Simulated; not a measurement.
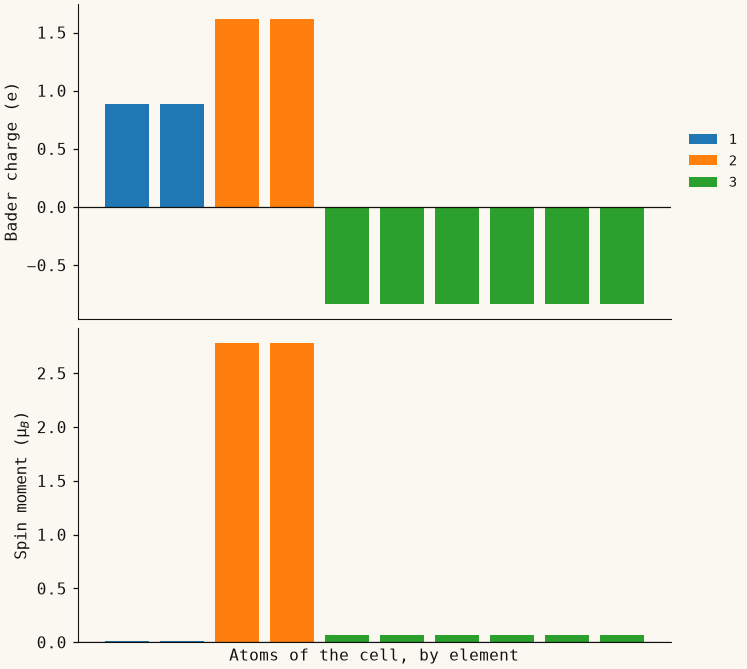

Bader charges of the atoms (positive: electrons lost), with their spin moments below.

The material is RbVF₃, space group Pm-3m (No. 221), 10 atoms in the cell; a = 4.33 Å, b = 4.33 Å, c = 8.66 Å, α = 90.00°, β = 90.00°, γ = 90.00°.

Level of theory: DFT with PBE, PAW plane waves, Ueff = 3.41 eV on V d, spin-polarised, 6×6×3 k mesh, Gaussian smearing of 0.016 eV.

Question: Which number is which element?

Answer: 1 is Rb; 2 is V; 3 is F. The Bader charges are V +1.62 e, Rb +0.89 e and F −0.84 e.

The structure was built from a prototype or by substitution, so it need not be a known phase.

Run time: the run behind this (10 atoms in its input) took 44 s of wall time on 2 threads (processor not recorded). The program was a development build.
